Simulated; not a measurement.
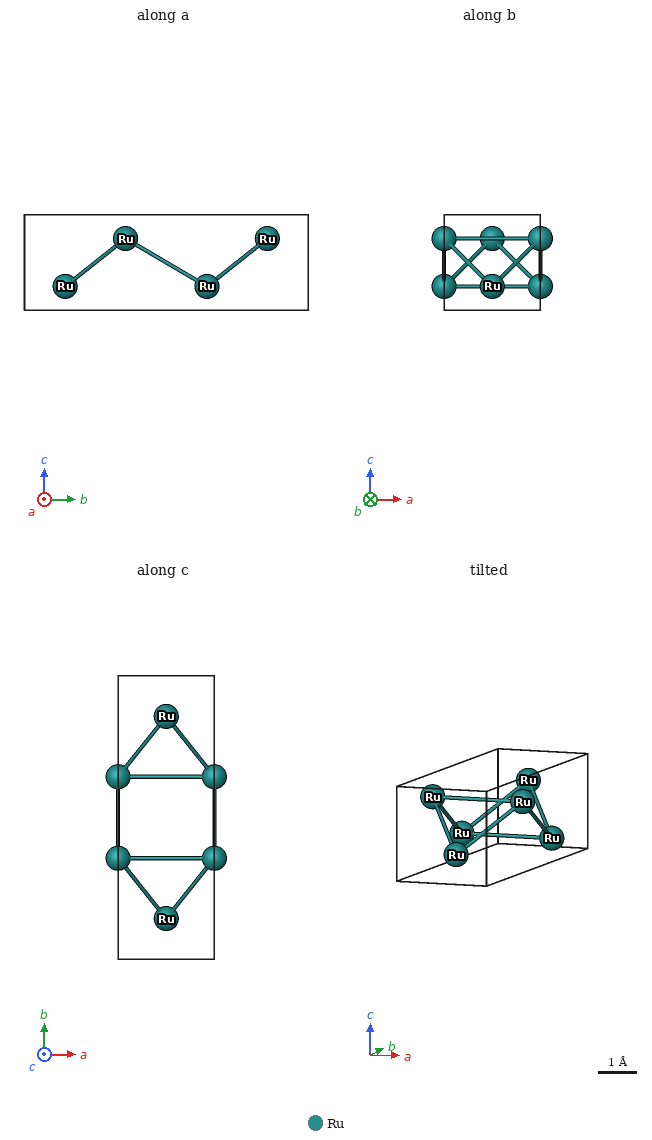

Ball-and-stick representation of a periodic structure, projected along the a axis, along the b axis, along the c axis and slightly off an axis. One conventional unit cell is outlined, and atoms on its boundary appear in each equivalent place.

Lattice parameters: a = 2.563 Å, b = 7.550 Å, c = 2.548 Å, α = 90.00°, β = 90.00°, γ = 90.00°. Put a along x and b in the xy plane.

Q: Give the structure in the form of a POSCAR file, with free fractional coordinates to two decimals.

A:
```
Ru
1.0
     2.563    0.000    0.000
     0.000    7.550    0.000
     0.000    0.000    2.548
Ru
4
Direct
  0.50 0.86 0.75
  0.00 0.64 0.25
  0.00 0.36 0.75
  0.50 0.14 0.25
```

It goes back to a structure type filled with this element by a generator (whether the element takes this form wasn't checked). Earlier steps of the study may have refined or changed the cell and positions. It was run through an electronic-structure code as a DFT input.

At this level of theory the cell isn't at rest (compressed, at 56 GPa), so its distances can differ from those at equilibrium, the more so the softer the solid.

Timing: the run behind this (2 atoms in its input) took 9.2 s (wall time) on 2 threads of Intel Xeon 6975P-C (Granite Rapids). The host was shared with other jobs. The program was a development build.
